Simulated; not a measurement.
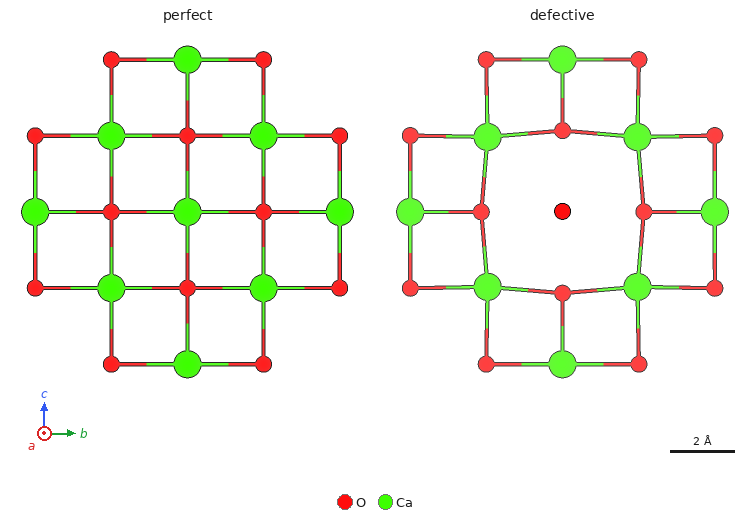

Left: perfect CaO. Right: the same region with one point defect, after relaxing the atoms in a supercell of 64 sites. A ball-and-stick model of the atoms within 6.0 Å of one point, in a slice 4.2 Å thick across the line of sight, seen along the a axis.

All numbers below come from DFT, PBEsol, PAW, plane waves. Settings: plane-wave cutoff 420 eV; k-point mesh 1 × 1 × 1; mesh shifted by (0.25, 0.25, 0.25); collinear spin. Fermi-Dirac smearing of 0.01 eV. A uniform background neutralises the charged cell. The axes drawn are those of the host's conventional cell.

Question: Which defect is it?

Answer: A calcium atom is replaced by oxygen.

The charge state of the cell is +3.

Question: How does the lattice respond?

Answer: In the host the Ca atom has 6 O at 2.38 Å; the O atom ends with 1 O at 1.34 Å. Of the host's atoms, an oxygen atom moves furthest from its site, by 0.18 Å. The O atom itself moves about 1.04 Å from where it was put, the exact value depending on how a shift of the host is counted. The cell's net moment is 1.00 μB.

Limits of the set-up: the cell is charged, on a uniform background, and energies carry no finite-size correction.

The PBEsol relaxation behind this (64 atoms in its input) took 10 s of wall time on one NVIDIA GB200 GPU, with 8 threads of Arm Neoverse V2. Launch command: `dft run in.yaml --threads 8 --pin off --max-ram 118750MiB --runs-dir r --events-out ev --progress --plain --backend cuda --devices 0, --max-vram 170GiB`. The machine was shared with other jobs. The program was a development build.
